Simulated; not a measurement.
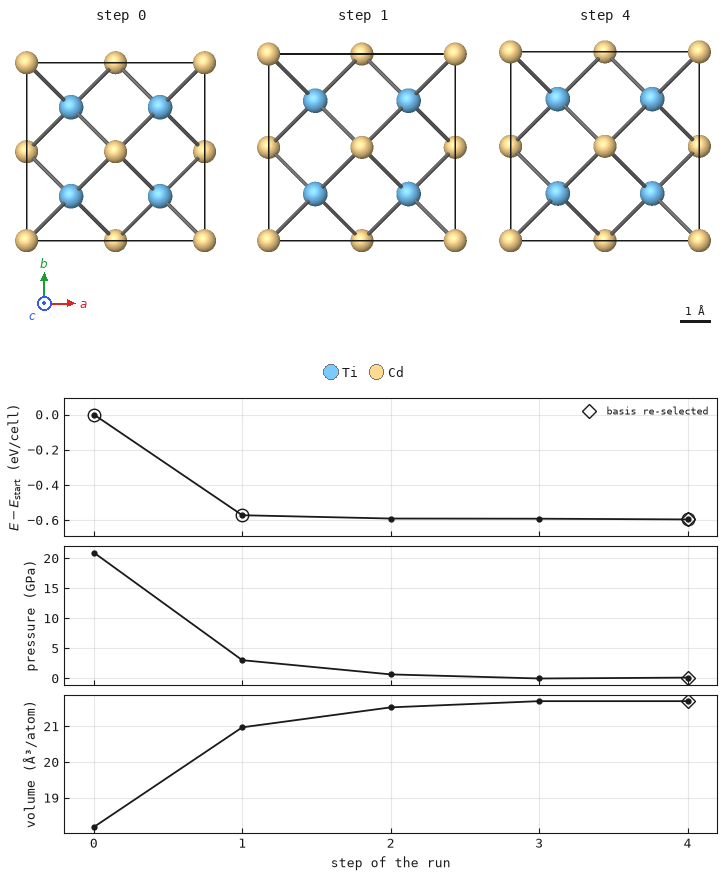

Frames of a relaxation of a crystal of Ti$_{2}$Cd (built on the fluorite_225 type) (coarse preliminary run), marked on the history of the run. Style: ball-and-stick. Shown: the conventional cell (4 times the calculation's cell), along the c axis. Lengths and directions refer to the drawn axes.

Case: fluorite type (Fm-3m, No. 225).

These are results of DFT PBE, scalar-relativistic, plane waves, PAW, not measurements.

Input
```yaml
crystal:
  lattice:
    - [0.0, 3.0101288837, 3.0101288837]
    - [3.0101288837, 0.0, 3.0101288837]
    - [3.0101288837, 3.0101288837, 0.0]
  atoms:
    - { symbol: Ti, position: [0.25, 0.25, 0.25] }
    - { symbol: Ti, position: [0.75, 0.75, 0.75] }
    - { symbol: Cd, position: [0.0, 0.0, 0.0] }
basis:
  ecutwfc: 420
kpoints:
  mp_grid: { grid: [6, 6, 6] }
hamiltonian:
  xc: pbe
scf:
  occupations: { method: gaussian, width: 0.1 }
  lower_state_search: "off"
output:
  forces: true
  stress: true
  eigenvalues: true
relax:
  adjacent_minimum: "off"
  f_tol: 0.04
  max_steps: 70
  cell: { stress_tol: 0.4 }
```

Launched with:
```bash
dft run input.yaml --threads 1 --pin off --max-ram 2560MiB --backend cpu --events-out ev --progress --plain --runs-dir out
```

> Describe the path.

After 3 accepted moves (4 points after the start) the energy has fallen by 0.596 eV per cell of the calculation. All forces vanish by symmetry, so only the cell relaxes. The pressure goes from 20.95 to 0.13 GPa. At 1 point the geometry stayed and the basis and grid were re-selected for the new cell (energy shift of 4.2 meV per cell of the calculation at most each time). No atom moves by more than 0.005 Å relative to the cell. The drawn cell changes as follows: a = b = c 6.020 → 6.386 Å (+6.1 %); the volume changes by +19.4 %. Among the contacts that change: Ti1–Ti2 3.010 → 3.193 Å, Ti1–Cd3 2.607 → 2.765 Å. The space group stays Fm-3m (No. 225). Energy changes below include the shifts from bases selected anew. From step 0 to 1: volume +15.3 %, energy −0.572 eV per cell of the calculation. From step 1 to 4: volume +3.5 %, energy −23.8 meV per cell of the calculation.

```csv
step,"E − E(0), meV/atom","pressure, GPa","volume, Å³/atom",note
0,0.00,20.95,18.183,
1,-190.65,3.03,20.974,
2,-196.89,0.66,21.533,
3,-197.21,-0.01,21.707,
4,-198.59,0.13,21.707,"same geometry, new basis"
```

The PBE cell relaxation behind this (3 atoms in its input) needed 11 s (wall time) on one thread of AMD EPYC 7R43 (Zen 3), with a peak memory of 0.4 GiB. The host was shared, and the program was a development build.
